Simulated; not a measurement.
# Band-structure calculation of ThOs2

The run: band-structure calculation of ThOs2 (P6/mmm, 3 atoms in the cell). Method and program: DFT with LDA, PAW plane waves, spin–orbit coupling.

The structure is a generated one, with these elements put on the sites of a known structure type; it need not be a known phase. Figures and captions count atoms from 1; the log counts them from 0 in places.

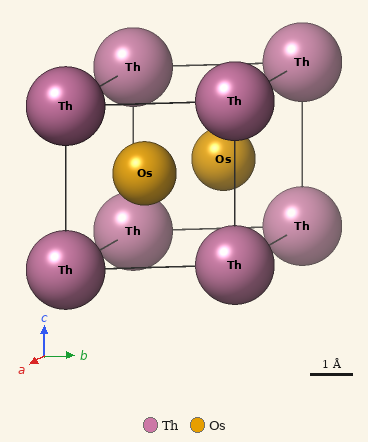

**Figure 1.** The structure as given in the input (spheres-only view of the cell of the calculation, seen slightly off an axis).

## Summary

```json
{"quantity": "outcome", "value": "converged"}
{"quantity": "space group (tolerance 0.01 Å)", "value": "P6/mmm (191)"}
{"quantity": "electrons treated", "value": "44"}
{"quantity": "free energy", "value": "−35235.5105 eV"}
{"quantity": "Fermi energy", "value": "19.577 eV"}
{"quantity": "net moment of the cell", "value": "0.00 μB"}
{"quantity": "integrated absolute moment", "value": "0.00 μB"}
{"quantity": "pressure", "value": "10.43 GPa"}
{"quantity": "electronic character", "value": "metal"}
{"quantity": "largest force (length of the vector)", "value": "under 0.001 eV/Å"}
{"quantity": "hardware", "value": "2 threads of Intel Xeon (Sapphire Rapids), 16 GiB of memory available, shared host"}
{"quantity": "wall time", "value": "47 s (CPU time 90 s)"}
{"quantity": "peak memory", "value": "0.8 GiB"}
```

## Notes

The program warns: the structure was made exactly symmetric.

## Input file
```yaml
crystal:
  lattice:
    - [4.141007, 0.0, 0.0]
    - [-2.070503, 3.58622, 0.0]
    - [0.0, 0.0, 4.111428]
  atoms:
    - { symbol: Th, position: [0.0, 0.0, 0.0] }
    - { symbol: Os, position: [0.3333, 0.6667, 0.5] }
    - { symbol: Os, position: [0.6666, 0.3333, 0.5] }
  symmetry: { tolerance: 0.0003 }
kpoints:
  mp_grid: { grid: [9, 9, 8], shift: [0, 0, 0] }
  band_path:
    path:
      - [0.0, 0.0, 0.0]
      - [0.49999986, 1.9e-07, 0.0]
      - [0.33333324, 0.33333362, 0.0]
      - [0.0, 0.0, 0.0]
      - [0.0, 0.0, 0.5]
      - [0.49999986, 1.9e-07, 0.5]
      - [0.33333324, 0.33333362, 0.5]
      - [0.0, 0.0, 0.5]
      - [0.49999986, 1.9e-07, 0.5]
      - [0.49999986, 1.9e-07, 0.0]
      - [0.33333324, 0.33333362, 0.5]
    npoints: 7
magnetization:
  noncollinear: true
  spin_orbit: true
scf:
  occupations: { method: fermi_dirac }
  lower_state_search: "off"
  max_iter: 200
hamiltonian:
  pseudopotentials: { kind: paw_fr }
  xc: lda
basis:
  ecutwfc: 420
  fft_grid_basis: typed
output:
  forces: true
  stress: true
  eigenvalues: true
  bader: true
  populations: true
  elf: true
  write_potential: true
  volumetric_format: npy
  dos:
    e_range: [-12, 8]
    de: 0.05
    projected: { site_lists: { Os: [Os], Th: [Th] } }
    method: { smearing: { sigma: 0.1, scheme: gaussian } }
  write_density: true
checkpoint:
  read: saved_state
```

Command:
```bash
dft run input.yaml --threads 2 --pin off --max-ram 5120MiB --backend cpu --events-out ev --progress --plain --runs-dir out
```

## Output
```
Warning: the atoms were moved onto the symmetric positions of the space group found under crystal.symmetry.tolerance 3.0e-4 (fractional; no operation is sought that the atoms, as they stand in a round, miss by more than twice it, and no atom is moved by as much as it), and the run uses the moved positions. Before a round's move an operation carried an atom to 2.76e-4 Å from where it should land, the largest such distance. Atom 1 (counting from 0) moved farthest, by 2.39e-4 Å; the longest move in fractions of the cell, of whichever atom, is 0.24 of the tolerance, in 1 round. To run the atoms as typed, lower crystal.symmetry.tolerance until the operations that they miss are no longer found, or set crystal.symmetry.detect: false (a key that needs symmetry detection or time reversal refuses this as the deck is read). The positions used, in the order of the run's atom list: position: [-1.696098773582011e-17, 0.0, 0.0]; position: [0.3333333333333333, 0.6666666666666666, 0.5]; position: [0.6666666666666666, 0.3333333333333333, 0.5]; The lattice was moved too: crystal.lattice misses the space group found at crystal.symmetry.tolerance 3.0e-4 in a digit that the deck types, which is why this is a warning: making the lattice exact moves one of its numbers by a whole unit of that number's last typed decimal, or more. The operation that it misses by the most changes a squared length by the fraction 1.46e-6. The run uses the lattice that is a stretch of the typed one, with no rotation, onto the one that keeps every operation to a double's rounding (on a very oblique basis the stretch itself rounds by more); the deck's lattice vector that moved farthest moved by 1.61e-6 Å. To run the lattice as typed, set crystal.symmetry.tolerance under 2.78e-7, the least fraction by which an operation that the lattice misses changes a squared length (the same key also sets how far an atom may lie from its image, so lowering it can lose operations that the atoms keep only within it), or set crystal.symmetry.detect: false, as for the atoms. crystal.lattice made exact, in Å and degrees: [[4.141008582373532, -2.886751346236469e-7, 0.0], [-2.070504041186766, 3.586218773962431, 0.0], [0.0, 0.0, 4.111428]]. Pasted over the deck's crystal.lattice, beside positions in fractional coordinates, it runs the same cell (given as lengths and angles, that cell in the form's own orientation, a rigid turn of the misfit's size from the one run here, for which a checkpoint.post_process_only pass over this run's state can be refused: where this run relaxes nothing, give such a pass this deck's own crystal.lattice, as typed; behind a relaxation, as crystal.lattice, the state's own cell, identity.cell in its checkpoint.json), and a matrix so pasted ends this notice, except on a very skew basis of the lattice, where the rounding of the pasted numbers themselves can read as a misfit: the cell is then moved again, and that move is told again. The lattice as run is in this notice's lattice.as_run_ang field (Run.prep()["deck_notices"] in Python, the deck_notice line of an events file, deck_notices of dft run --dry-run=json, or deck_notices in record.json in the deck's checkpoint.write directory).
Th: projections on atomic orbitals take those of the free atom [Xe 4f14 5d10] 5f0 6s2 6p6 6d2 7s2, of charge +0.00 (hamiltonian.pseudopotentials.projection_atoms); the dataset's partial waves leave at most 4.1e-5 of an orbital's norm unspanned inside its sphere
Engine: dft, x86_64-unknown-linux-gnu
Pseudopotentials: kind: paw_fr
Pseudopotential: Th, paw_fr, valence charge 12, recommended cutoff 420 eV (normal), Th.paw#standard-fr
Pseudopotential: Os, paw_fr, valence charge 16, recommended cutoff 420 eV (normal), Os.paw#standard-fr
Functional definition: SPW92
  exchange = slater_x
  correlation = pw_c
non-collinear run that drives no moment, with spin-orbit: no starting moment large enough to seed its density (crystal.atoms[].spin), no starting occupations that ask for one, no magnetisation constraint and no magnetic field, so the semilocal B_xc is pinned to zero
Crystal: 3 atoms, lattice volume = 61.057 Å³
Basis set: ecut = 420 eV, 1177 PW (Γ)
Bands: 54, of which v1, the nominal top of the filled ones, is band 44 counted from 1 (43 counted from 0)
Symmetry: 24 space group operations + 24 with time reversal
Magnetic group: BNS 191.234 (UNI 1464), of the structure as read, at distance tolerance 1.2e-3 Å
k-points: 60 of 648
Projection manifold: j_resolved (fully-relativistic pseudo-atomic orbitals)
Non-local potential: Th, projectors of the file, l = 0: 3, l = 1: 4, l = 2: 4, l = 3: 6
Non-local potential: Os, projectors of the file, l = 0: 3, l = 1: 4, l = 2: 4, l = 3: 2
PAW form: soft (Blöchl's): semilocal exchange-correlation on the pseudo side does not see the compensation charge
PAW frozen core: Th, regenerated for the run's functional, and the local potential with it (the file was generated under x = pbe(κ = 0.804, μ = 0.2195149727645171), c = pbe(β = 0.06672455060314922))
PAW frozen core: Os, regenerated for the run's functional, and the local potential with it (the file was generated under x = pbe(κ = 0.804, μ = 0.2195149727645171), c = pbe(β = 0.06672455060314922))
PAW one-centre angular grid: Th, 590 points (default); XC on 64 Gauss nodes
PAW one-centre angular grid: Os, 590 points (default); XC on 64 Gauss nodes
Initial density: read from a saved state, or passed on in memory by an earlier SCF of this step, an earlier step, the calling program or the single point that the run made first
Initial wavefunctions: pseudopotential atomic-orbital guess
Functional: x = slater, c = lda
iter 1 solved again at ethr=6.12e-6 eV; its pass at ethr=3.10e-3 eV (dr2=2.69e-3 eV) is discarded
SCF iter   1: F=—  HF=-35235.510529 eV  |F-HF|=—  |Δ(HF+E_count)|=         —  Δρ=2.93e-3  dr2=2.07e-3  dr2_m=0.00e0 (ungated)  ethr=6.12e-6  |M|=0.00e0 ∫|m|=0.00e0 μB  |m|>n=0.0e0 m-floor=0.0e0 τ_xc=0.0e0  β_m=0.30  ⟨swp⟩=3.1  Hψ=10692  notcnv=0
preconditioner: auto → Kerker (q_TF=auto, 2.583 Å⁻¹)  [metal: Δε(μ)=0.026 eV  Ē_g=8.145 eV  σ=0.100 eV  W_gap=0.07  n_scr=20 (ndim 8)  ℏωp=24.2 eV  f_vac=0.000  D(μ)=3.08/eV (n_scr^D=20)]
spin=Noncollinear: Kerker preconditioning applied to the charge; magnetization (m_x, m_y, m_z) channels mix plain (no charge-response kernel on spin).
SCF iter   2: F=—  HF=-35235.510521 eV  |F-HF|=—  |Δ(HF+E_count)|=   7.89e-6  Δρ=2.06e-3  dr2=9.49e-4  dr2_m=0.00e0 (ungated)  ethr=4.71e-6  |M|=0.00e0 ∫|m|=0.00e0 μB  |m|>n=0.0e0 m-floor=0.0e0 τ_xc=0.0e0  β_m=0.60  ⟨swp⟩=1.0  Hψ=1620  notcnv=0
SCF iter   3: F=—  HF=-35235.510529 eV  |F-HF|=—  |Δ(HF+E_count)|=   7.56e-6  Δρ=2.92e-4  dr2=6.00e-5  dr2_m=0.00e0 (ungated)  ethr=2.16e-6  |M|=0.00e0 ∫|m|=0.00e0 μB  |m|>n=0.0e0 m-floor=0.0e0 τ_xc=0.0e0  β_m=0.65  ⟨swp⟩=2.9  Hψ=2629  notcnv=0
SCF iter   4: F=—  HF=-35235.510519 eV  |F-HF|=—  |Δ(HF+E_count)|=   1.04e-5  Δρ=8.72e-5  dr2=6.90e-6  dr2_m=0.00e0 (ungated)  ethr=1.36e-7  |M|=0.00e0 ∫|m|=0.00e0 μB  |m|>n=0.0e0 m-floor=0.0e0 τ_xc=0.0e0  β_m=0.82  ⟨swp⟩=2.3  Hψ=2229  notcnv=0
SCF iter   5: F=—  HF=-35235.510517 eV  |F-HF|=—  |Δ(HF+E_count)|=   1.80e-6  Δρ=1.61e-5  dr2=2.43e-7  dr2_m=0.00e0 (ungated)  ethr=1.57e-8  |M|=0.00e0 ∫|m|=0.00e0 μB  |m|>n=0.0e0 m-floor=0.0e0 τ_xc=0.0e0  β_m=0.91  ⟨swp⟩=2.0  Hψ=2309  notcnv=0
SCF iter   6: F=-35235.510517 eV  HF=-35235.510517 eV  |F-HF|=1.76e-9  |Δ(HF+E_count)|=   6.09e-8  Δρ=3.32e-6  dr2=5.95e-9  dr2_m=0.00e0 (ungated)  ethr=2.27e-10  |M|=0.00e0 ∫|m|=0.00e0 μB  |m|>n=0.0e0 m-floor=0.0e0 τ_xc=0.0e0  ⟨swp⟩=12.2  Hψ=11244  notcnv=0
SCF 1 converged in 6 iterations: F = -35235.510517 eV  dr2 = 5.95e-9
  greatest PAW one-centre occupation: 1.000 electrons in one spin orbital (limit 2), on the Os atom at site 2 (counted from 0), in its partial waves of l = 0
NSCF: frozen V_eff on 71 k-points
SCF converged after 6 iterations
Magnetization: |M| = 0.0000 μB,  M = (+0.0000, +0.0000, +0.0000) μB
Absolute magnetization: 0.0000 μB (∫|m|)
  site 0: m = (+0.0000, +0.0000, +0.0000) μB, |m| = 0.0000 μB  (R = 1.30 Å)
  site 1: m = (+0.0000, +0.0000, +0.0000) μB, |m| = 0.0000 μB  (R = 0.99 Å)
  site 2: m = (+0.0000, +0.0000, +0.0000) μB, |m| = 0.0000 μB  (R = 0.99 Å)
Free energy (F): -35235.510517 eV
Harris-Foulkes:  -35235.510517 eV  (|F-HF|=1.76e-9)
Internal energy: -35235.410602 eV  (E = F + TS)
E sigma→0 (E₀):  -35235.460559 eV
Entropy (-TS):   -0.099915 eV (-33.305 meV/atom)
Fermi energy:    19.577151 eV
--- Per-component energies (eV) ---
  E_band       = -283.983733
  E_kinetic    = 1359.282689
  E_local      = -3019.018774  (includes V_loc(G=0)·N_el)
  E_nonlocal   = 156.451989
  E_hartree    = 1222.193860
  E_xc         = -919.452456
  E_vxc        = -749.460029  (∫ρ·V_xc dr)
  E_paw        = -29296.121177  (= ΣΔE_a)
  E_vpaw       = -475.626696  (= ΣTr[D̂ρ^β])
  E_aug_tail   = -0.000154  (compensation charges beyond the density's cutoff)
  E_ewald      = -4739.725350
  E_core_change = 0.978773  (= ΣΔE_core)
  E_smearing   = -0.099915  (= −TS)
  E_closure    = 0.000000  (closes the sum)
  Σ components = -35235.510517   (vs F -35235.510517, Δ=0.00e0)
--- Forces (eV/Å), atoms counted from 1 ---
  atom   1  Th    -0.00000000    -0.00000000     0.00000000
  atom   2  Os     0.00000000     0.00000000     0.00000000
  atom   3  Os    -0.00000000    -0.00000000    -0.00000000
  max |Σ_I F_I| component: 1.47e-29 eV/Å
--- Stress (GPa, compression-positive) ---
       12.746617       0.000000       0.000000
        0.000000      12.746617       0.000000
        0.000000       0.000000       5.809792
  P = ⅓ Tr σ = 10.4343 GPa (104.343 kbar)
--- Band table (eV; the first three rows and the last of 60) ---
  k-point 0: bands = ["-66.2783", "-66.2783", "-66.0398", "-66.0398", "-34.9370", "-34.9370", "-34.4889", "-34.4889", "-23.2360", "-23.2360", "-22.4864", "-22.4864", "-22.2875", "-22.2875", "-21.8352", "-21.8352", "-19.3305", "-19.3305", "-3.0587", "-3.0587", "4.6013", "4.6013", "4.6123", "4.6123", "11.5529", "11.5529", "14.2760", "14.2760", "15.5903", "15.5903", "15.8535", "15.8535", "16.7934", "16.7934", "16.8844", "16.8844", "16.8929", "16.8929", "17.1691", "17.1691", "18.0201", "18.0201", "18.1822", "18.1822", "18.5988", "18.5988", "20.4247", "20.4247", "20.7995", "20.7995", "21.5542", "21.5542", "21.9756", "21.9756"]
  k-point 1: bands = ["-66.2783", "-66.2783", "-66.0398", "-66.0398", "-34.9370", "-34.9370", "-34.4890", "-34.4890", "-23.2359", "-23.2359", "-22.4868", "-22.4868", "-22.2905", "-22.2905", "-21.8351", "-21.8351", "-19.3245", "-19.3245", "-3.0701", "-3.0701", "4.4891", "4.4891", "4.6172", "4.6172", "11.8613", "11.8613", "14.4201", "14.4201", "15.4619", "15.4619", "15.6981", "15.6981", "16.5769", "16.5769", "16.6365", "16.6365", "16.9407", "16.9407", "17.2300", "17.2300", "18.1924", "18.1924", "18.4179", "18.4179", "18.9074", "18.9074", "20.6565", "20.6565", "20.9851", "20.9851", "21.1622", "21.1622", "22.0286", "22.0286"]
  k-point 2: bands = ["-66.2782", "-66.2782", "-66.0397", "-66.0397", "-34.9371", "-34.9371", "-34.4892", "-34.4892", "-23.2357", "-23.2357", "-22.4878", "-22.4878", "-22.2974", "-22.2974", "-21.8348", "-21.8348", "-19.3099", "-19.3099", "-3.0980", "-3.0980", "4.2444", "4.2444", "4.6291", "4.6291", "12.6390", "12.6390", "14.8242", "14.8242", "15.2006", "15.2006", "15.3949", "15.3949", "16.2125", "16.2125", "16.2168", "16.2168", "17.0084", "17.0084", "17.3398", "17.3398", "18.6831", "18.6831", "18.7729", "18.7729", "19.4848", "19.4848", "20.0768", "20.0768", "21.1772", "21.1772", "21.4192", "21.4192", "22.2009", "22.2009"]
  k-point 59: bands = ["-66.1598", "-66.1598", "-66.1597", "-66.1597", "-34.7245", "-34.7245", "-34.7080", "-34.7080", "-22.9671", "-22.9671", "-22.5490", "-22.5490", "-22.4011", "-22.4011", "-21.9333", "-21.9333", "-19.2870", "-19.2870", "-3.2067", "-3.2067", "4.0231", "4.0231", "4.1041", "4.1041", "14.2344", "14.2344", "14.6239", "14.6239", "14.8520", "14.8520", "14.8720", "14.8720", "17.1117", "17.1117", "17.1205", "17.1205", "17.3581", "17.3581", "17.7977", "17.7977", "18.9628", "18.9628", "18.9896", "18.9896", "20.0005", "20.0005", "20.0184", "20.0184", "20.5859", "20.5859", "21.8399", "21.8399", "22.1623", "22.1623"]
--- Löwdin populations: 3 sites ---
  site symbol       q [e]
     0     Th     12.2395
     1     Os     15.7609
     2     Os     15.7609
  spilling = 0.005423 (of n_electrons = 44.000000)
--- Bader charges: 3 sites ---
  site symbol  charge [e]  shift [e]  m_x [muB]  m_y [muB]  m_z [muB]
     0     Th      1.7288     0.0000     0.0000     0.0000     0.0000
     1     Os     -0.8644     0.0000     0.0000     0.0000     0.0000
     2     Os     -0.8644     0.0000     0.0000     0.0000     0.0000
  estimated error of the sums over rays = 6.6e-4 e
```

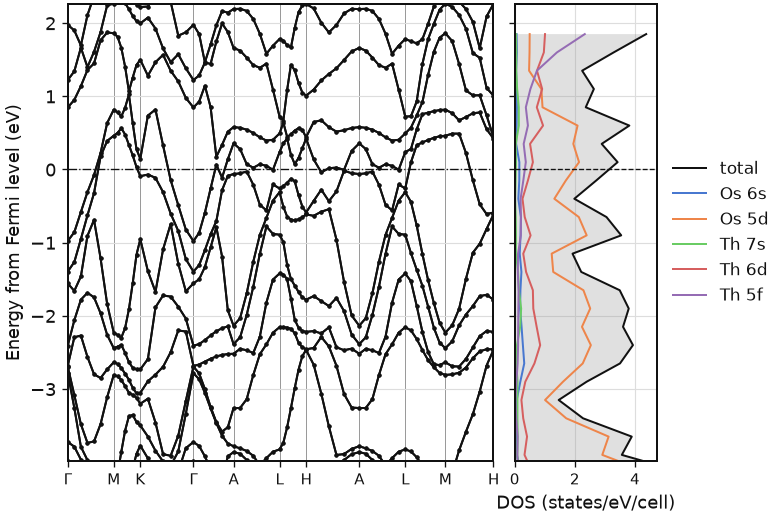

**Figure 2.** Band structure along Γ–M–K–Γ–A–L–H–A–L–M–H and density of states (projected on Löwdin-orthogonalised atomic shells), with energies from the Fermi level. Bands cross the Fermi level: a metal at this level of theory.

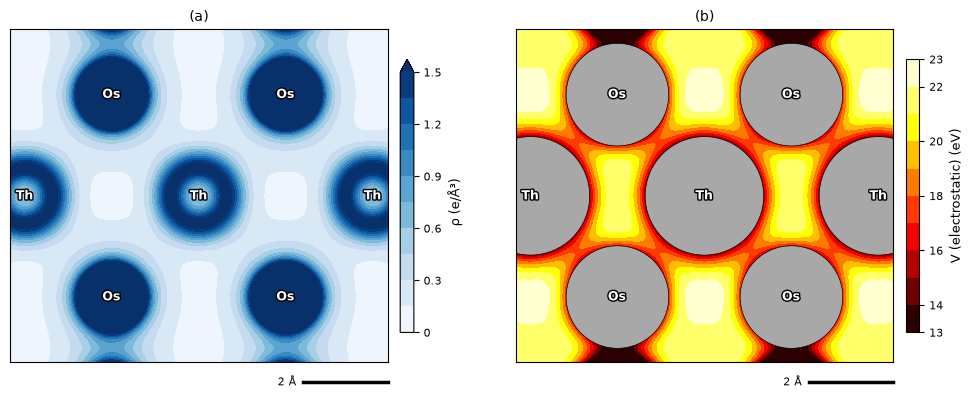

**Figure 3.** (a) valence charge density (pseudo); (b) electrostatic potential energy of an electron on the (110) plane of the conventional cell. Grey discs, where drawn, cover atomic cores. The plane passes through Th and Os nuclei. Th–Os (3.15 Å): ρ at the midpoint is about 0.25 e/Å³. Away from the nuclei the density in this plane falls to 0.09 e/Å³ at its lowest. Outside the cores the potential energy rises away from the atoms and is highest about 2.0 Å from the nearest atoms; outside the discs it spans about 10 eV, and its zero is arbitrary. The plotted fields are those of the smooth pseudo-waves, so they aren't physical inside the PAW spheres.

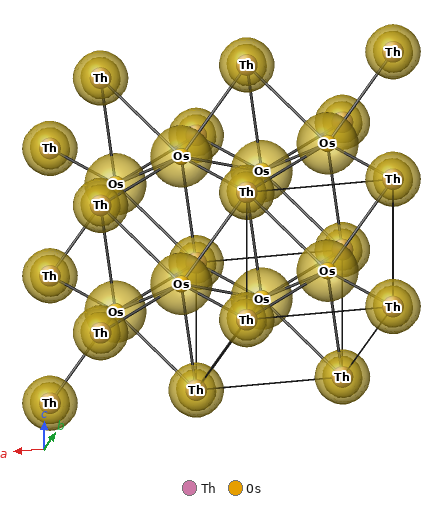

**Figure 4.** Isosurface of the valence charge density (pseudo) at 1.5 e/Å³ (yellow), seen at an oblique angle. Sticks mark near contacts. The outline is the cell set on symmetry axes. At this value the density breaks into separate islands; it holds about 50 % of the electrons treated as valence (semicore included). It is pinched off along the Os–Os (2.39 Å) and Th–Os (3.15 Å) contacts. On the grid the lowest density along these lines, outside the cores, is 0.84 e/Å³ (Os–Os, 2.39 Å) and 0.25 e/Å³ (Th–Os, 3.15 Å).

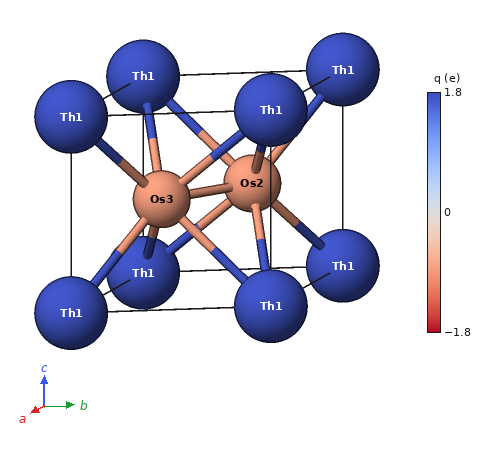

**Figure 5.** Bader charges, as the colour of each atom (ball-and-stick view of the cell of the calculation, seen slightly off an axis; atoms are numbered from 1 in the order of the input). By element: Th +1.73 and Os −0.86 e.
